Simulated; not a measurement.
**Rb: a changed input and its effect**

System: Rb (Fd-3m, 2 atoms in the cell).
Method of the first run: DFT, PBE, plane waves (420 eV) with PAW, scalar-relativistic, no spin polarisation.

The geometry comes from this level: PBE. Text and figures count atoms from 1; the logs count them from 0 in places.

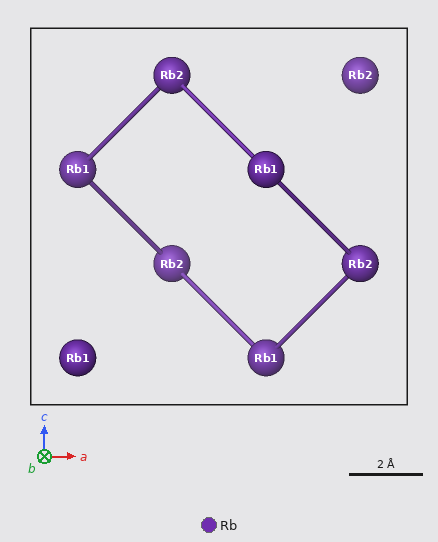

Figure 1. The input geometry (ball-and-stick view of the cell 4 times as large as that of the calculation, set on its symmetry axes, along the b axis; atoms are numbered from 1 in the order of the input).

### Input, the first run
```yaml
crystal:
  lattice:
    - [0.0, 5.1980156215, 5.1980156215]
    - [5.1980156215, 0.0, 5.1980156215]
    - [5.1980156215, 5.1980156215, 0.0]
  atoms:
    - { symbol: Rb, position: [0.125, 0.125, 0.125] }
    - { symbol: Rb, position: [0.875, 0.875, 0.875] }
hamiltonian:
  xc: pbe
  pseudopotentials:
    kind: paw
    paw:
      Rb: "pseudopotentials/Rb.paw"
basis:
  ecutwfc: 420
  fft_grid_basis: typed
kpoints:
  mp_grid: { grid: [3, 3, 3], shift: [0, 0, 0] }
magnetization:
  spin_polarized: false
scf:
  occupations: { method: fermi_dirac, width: 0.1 }
```

Command:
```bash
dft run input.yaml --threads 4 --pin off --max-ram 8192MiB --backend cpu --events-out ev --progress --plain --runs-dir out
```

Hardware: 4 threads of Arm Neoverse V1, 24 GiB of memory available, shared host.

### Output (the first run)
```
Engine: dft, aarch64-unknown-linux-gnu
Pseudopotentials: kind: paw
Pseudopotential: Rb, paw, valence charge 9, recommended cutoff 420 eV (normal), [file]
Functional definition: PBE
  parameter kappa = 0.804
  parameter beta = 0.06672455060314922
  exchange = pbe_x(kappa = kappa, mu = beta*pi^2/3)
  correlation = pbe_c(beta = beta)
Crystal: 2 atoms, lattice volume = 280.894 Å³
Basis set: ecut = 420 eV, 5577 PW (Γ)
Bands: 13, of which v1, the nominal top of the filled ones, is band 9 counted from 1 (8 counted from 0)
Symmetry: 48 space group operations
Space group: Fd-3m (ITA 227), of the structure as read, at distance tolerance 6.5e-5 Å
k-points: 4 of 27
Non-local potential: Rb, projectors of the file, l = 0: 3, l = 1: 2, l = 2: 2
PAW form: soft (Blöchl's): semilocal exchange-correlation on the pseudo side does not see the compensation charge
PAW one-centre angular grid: Rb, 110 points (default); XC on 64 Gauss nodes
Initial density: superposition of atomic densities (neutral atoms: chi_scale 0, normalization atom), corrected by the library's trained network
Initial wavefunctions: pseudopotential atomic-orbital guess
Functional: x = pbe(κ = 0.804, μ = 0.2195149727645171), c = pbe(β = 0.06672455060314922)
SCF iter   1: F=—  HF=-6534.193084 eV  |F-HF|=—  |Δ(HF+E_count)|=         —  Δρ=3.59e-4  dr2=3.90e-4  ethr=1.77e-3  ⟨swp⟩=6.8  Hψ=323  notcnv=0
preconditioner: auto → Resta (q_TF=auto, 1.726 Å⁻¹)  ε∞=3.7  [insulator: Δε(μ)=0.590 eV  Ē_g=1.915 eV  σ=0.100 eV  W_gap=0.90  n_scr=26 (ndim 8)  ℏωp=3.1 eV  f_vac=0.094  D(μ)=0.93/eV (n_scr^D=0)  ε∞_Penn≈3.7]
SCF iter   2: F=—  HF=-6534.194021 eV  |F-HF|=—  |Δ(HF+E_count)|=   9.37e-4  Δρ=1.49e-4  dr2=9.58e-5  ethr=2.16e-6  ⟨swp⟩=3.8  Hψ=155  notcnv=0
SCF iter   3: F=—  HF=-6534.194283 eV  |F-HF|=—  |Δ(HF+E_count)|=   2.62e-4  Δρ=8.95e-5  dr2=4.08e-5  ethr=5.32e-7  ⟨swp⟩=2.0  Hψ=59  notcnv=0
SCF iter   4: F=—  HF=-6534.194481 eV  |F-HF|=—  |Δ(HF+E_count)|=   1.98e-4  Δρ=1.62e-5  dr2=8.53e-7  ethr=2.27e-7  ⟨swp⟩=3.2  Hψ=88  notcnv=0
SCF iter   5: F=—  HF=-6534.194485 eV  |F-HF|=—  |Δ(HF+E_count)|=   4.00e-6  Δρ=6.16e-6  dr2=2.99e-7  ethr=4.74e-9  ⟨swp⟩=3.0  Hψ=90  notcnv=0
SCF iter   6: F=—  HF=-6534.194485 eV  |F-HF|=—  |Δ(HF+E_count)|=   1.39e-7  Δρ=4.03e-6  dr2=1.50e-7  ethr=1.66e-9  ⟨swp⟩=2.0  Hψ=56  notcnv=0
SCF iter   7: F=-6534.194485 eV  HF=-6534.194485 eV  |F-HF|=3.49e-9  |Δ(HF+E_count)|=   8.75e-9  Δρ=1.64e-6  dr2=2.08e-8  ethr=5.56e-10  ⟨swp⟩=2.0  Hψ=83  notcnv=0
SCF 1 converged in 7 iterations: F = -6534.194485 eV  dr2 = 2.08e-8
  greatest PAW one-centre occupation: 0.975 electrons in one spin orbital (limit 2), on the Rb atom at site 1 (counted from 0), in its partial waves of l = 0
SCF converged after 7 iterations
Free energy (F): -6534.194485 eV
Harris-Foulkes:  -6534.194485 eV  (|F-HF|=3.49e-9)
Internal energy: -6534.153367 eV  (E = F + TS)
E sigma→0 (E₀):  -6534.173926 eV
Entropy (-TS):   -0.041118 eV (-20.559 meV/atom)
Fermi energy:    0.581682 eV
--- Per-component energies (eV) ---
  E_band       = -269.077586
  E_kinetic    = 380.437941
  E_local      = -1674.127315  (includes V_loc(G=0)·N_el)
  E_nonlocal   = 347.546388
  E_hartree    = 510.145380
  E_xc         = -257.700988
  E_vxc        = -269.257658  (∫ρ·V_xc dr)
  E_paw        = -5236.088894  (= ΣΔE_a)
  E_vpaw       = -73.972823  (= ΣTr[D̂ρ^β])
  E_aug_tail   = -0.000002  (compensation charges beyond the density's cutoff)
  E_ewald      = -604.365878
  E_smearing   = -0.041118  (= −TS)
  E_closure    = 0.000000  (closes the sum)
  Σ components = -6534.194485   (vs F -6534.194485, Δ=0.00e0)
```

For the second run the input was changed thus:
```diff
-  xc: pbe
+  xc: hse06
+output:
+  write_density: true
+  write_potential: true
+  elf: true
+  volumetric_format: npy
```

Predict how the results change.

The total energies belong to different methods, so their difference says nothing on which is more stable or more accurate. The functional changes from PBE to HSE06. The SCF takes 14 iterations against 7.

### Output, shortened to warnings, some set-up lines, iterations and results (the second run)
```
Basis set: ecut = 420 eV, 5577 PW (Γ)
Symmetry: 48 space group operations
k-points: 4 of 27
Initial density: superposition of atomic densities (neutral atoms: chi_scale 0, normalization atom), corrected by the library's trained network
[...]
SCF iter   1: F=—  HF=-6534.193798 eV  |F-HF|=—  |Δ(HF+E_count)|=         —  Δρ=6.68e-4  dr2=1.21e-3  ethr=1.77e-3  ⟨swp⟩=15.0  Hψ=294  notcnv=0
SCF iter   2: F=—  HF=-6534.194530 eV  |F-HF|=—  |Δ(HF+E_count)|=   7.32e-4  Δρ=2.41e-4  dr2=1.40e-4  ethr=6.71e-6  ⟨swp⟩=5.2  Hψ=147  notcnv=0
SCF iter   3: F=—  HF=-6534.194789 eV  |F-HF|=—  |Δ(HF+E_count)|=   2.58e-4  Δρ=3.67e-5  dr2=6.28e-6  ethr=3.53e-8  ⟨swp⟩=2.8  Hψ=230  notcnv=0
SCF iter   4: F=—  HF=-6534.194819 eV  |F-HF|=—  |Δ(HF+E_count)|=   3.08e-5  Δρ=1.27e-5  dr2=5.37e-7  ethr=3.49e-8  ⟨swp⟩=4.5  Hψ=108  notcnv=0
SCF iter   5: F=—  HF=-6534.194821 eV  |F-HF|=—  |Δ(HF+E_count)|=   1.49e-6  Δρ=2.59e-6  dr2=1.17e-8  ethr=2.98e-9  ⟨swp⟩=4.8  Hψ=110  notcnv=0
[... 7 lines ...]
SCF iter   6: F=-6539.100572 eV  HF=-6539.100572 eV  |F-HF|=1.41e-7  |Δ(HF+E_count)|=   2.11e-5  Δρ=1.02e-5  dr2=1.00e-6  ethr=5.39e-10  ⟨swp⟩=7.5  Hψ=222  notcnv=0
SCF 2 stopped early in 6 iterations: F = -6539.100572 eV  dr2 = 1.00e-6
SCF iter   1: F=—  HF=-6539.100580 eV  |F-HF|=—  |Δ(HF+E_count)|=         —  Δρ=5.19e-6  dr2=1.08e-7  ethr=8.46e-8  ⟨swp⟩=7.5  Hψ=153  notcnv=0
SCF iter   2: F=-6539.100580 eV  HF=-6539.100580 eV  |F-HF|=8.04e-10  |Δ(HF+E_count)|=   2.70e-8  Δρ=2.34e-6  dr2=6.41e-9  ethr=2.27e-11  ⟨swp⟩=2.5  Hψ=239  notcnv=0
SCF 3 converged in 2 iterations: F = -6539.100580 eV  dr2 = 6.41e-9
hybrid outer 2: dexx = +2.270e-8 eV, tail = 1.50e-8 eV, Δε = 8.40e-4 eV (about 9.30e-5 eV left of the loop's levels)
hybrid SCF converged: 2 outer / 8 inner (+6 warm-up), last move |dexx| = 2.27e-8 eV, tail = 1.50e-8 eV
Stability not checked: this state was not tested for a lower state beside it, because the functional holds exact exchange (a hybrid, or Hartree-Fock), whose exchange loop this test does not read (fock_operator; see scf.lower_state_search)
Free energy (F): -6539.100580 eV
Frozen-core exchange: fock
Harris-Foulkes:  -6539.100580 eV  (|F-HF|=8.04e-10)
Internal energy: -6539.067312 eV  (E = F + TS)
E sigma→0 (E₀):  -6539.083946 eV
Entropy (-TS):   -0.033267 eV (-16.634 meV/atom)
Fermi energy:    0.615840 eV
--- Per-component energies (eV) ---
  E_band       = -295.936694
  E_kinetic    = 380.771013
  E_local      = -1672.003123  (includes V_loc(G=0)·N_el)
  E_nonlocal   = 346.272054
  E_hartree    = 509.485778
  E_xc         = -207.154916
  E_vxc        = -215.190251  (∫ρ·V_xc dr)
  E_exx        = -38.567453  (= α·E_x^exact, valence–valence)
  E_paw        = -5252.766581  (= ΣΔE_a)
  E_vpaw       = -77.623833  (= ΣTr[D̂ρ^β])
  E_aug_tail   = -0.000002  (compensation charges beyond the density's cutoff)
  E_ewald      = -604.365878
  E_core_change = -0.738205  (= ΣΔE_core)
  E_smearing   = -0.033267  (= −TS)
  E_closure    = 0.000000  (closes the sum)
  Σ components = -6539.100580   (vs F -6539.100580, Δ=0.00e0)
  guard bands above this table: 1 of the run's 13 bands, where the rule asks 2: the bands that hold charge and the lowest empty level above them stay in the table. The solve was not asked for them (output.publish_guard_bands: true or output.eigenvalues: true publishes all)
```

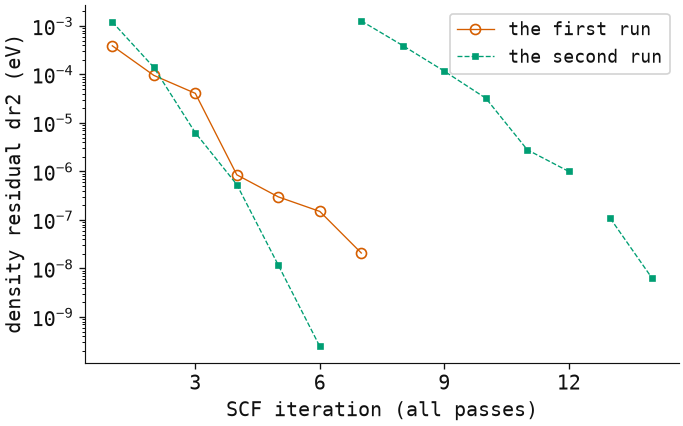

Figure 2. Convergence of the two runs: density residual dr2 against the SCF iteration. A break in a curve parts two SCF passes. The first run takes 7 iterations in all, and the second run takes 14.

### The two runs side by side

| quantity | the first run | the second run |
| --- | --- | --- |
| outcome | converged | converged |
| free energy per atom (eV) | −3267.0972 | −3269.5503 |
| energy per atom, smearing taken to zero (eV) | −3267.0870 | −3269.5420 |
| SCF iterations | 7 | 14 |
| irreducible k-points | 4 | 4 |
| plane waves at Γ | 5577 | 5577 |

Of two timed runs behind this (inputs of 2 atoms), the shorter needed 0.36 s of wall time and the longer 7.8 s, on 4 threads of Arm Neoverse V1. The machines were shared, and the program was a development build.
